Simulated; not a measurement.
System: PaO, space group Fm-3m (No. 225) (cell built by us, not taken from a database).

The given structure:
```xyz
2
Lattice="0.0000 2.4672 2.4672 2.4672 0.0000 2.4672 2.4672 2.4672 0.0000" Properties=species:S:1:pos:R:3 pbc="T T T"
Pa    2.4672    2.4672    2.4672
O     0.0000    0.0000    0.0000
```

Computed with an electronic-structure code: plane-wave density functional theory, PAW datasets, Gaussian smearing 0.05 eV: equation of state, the given cell scaled in volume with shape and atoms relaxed at each volume (as far as symmetry leaves them free); third-order Birch-Murnaghan fit. Level: PBE, collinear spin, no spin-orbit coupling.

```json
{"setting": "PAW set", "value": "soft_2"}
{"setting": "wave cutoff", "value": "420 eV"}
{"setting": "k mesh", "value": "12×12×12"}
```

V(given) is 15.02 Å³/atom.

What does the calculation give for the energy above the given cell and pressure against V/V(given)? The V/V(given) takes the values 0.945, 0.960, 0.980, 1.000, 1.020, 1.040, 1.070, 1.100.

A third-order Birch–Murnaghan fit gives V0 = 15.01 Å³/atom, B0 = 195 GPa and B′ = 5.4. The energy above the given cell is 30.89 meV/atom at V/V(given) 0.945 and 74.77 meV/atom at 1.100; the lowest computed point is at V/V(given) 1.000 (0.00 meV/atom), and no other minimum shows. The pressure falls from 12.7 GPa at V/V(given) 0.945 to −14.5 GPa at 1.100, and changes sign near 1.000. The solid is metallic at every point.

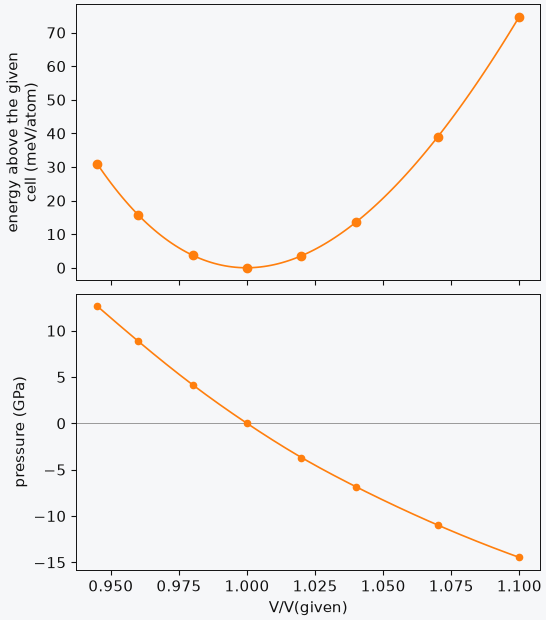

Run times: 8 of the runs behind this (inputs of 2 atoms) took 4.6 to 13 s of wall time each (median 5.3 s), on 2 threads (processor not recorded). The program was a development build.
